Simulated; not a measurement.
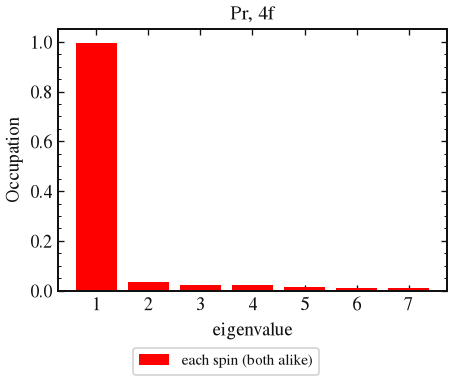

Eigenvalues of the local occupation matrix of the f shell (Löwdin-orthogonalised atomic projectors).

Structure: KPrO2, space group C2/m, 4 atoms in the cell, NaFeO2 type.

Computed with an electronic-structure code: DFT PBE+U, scalar-relativistic, plane waves, PAW, Ueff = 6 eV on Pr f, no spin polarisation, 8×8×8 k mesh, 420 eV cutoff, Gaussian smearing of 0.05 eV.

**What configuration do these occupations show?**

Counting eigenvalues over 0.6 as filled, Pr has 2 filled f states (f²); the eigenvalues sum to 2.2. The small eigenvalues come from mixing with neighbours' orbitals.

The open f shell carries no moment in this run, so this isn't likely the ground state. Spin-orbit coupling is left out, which matters for Pr.

Timing: the PBE+U single point behind this (4 atoms in its input) took 11 s of wall time on 4 threads of Arm Neoverse V1, with a peak memory of 0.75 GiB. The host was shared with other jobs. The program was a development build.
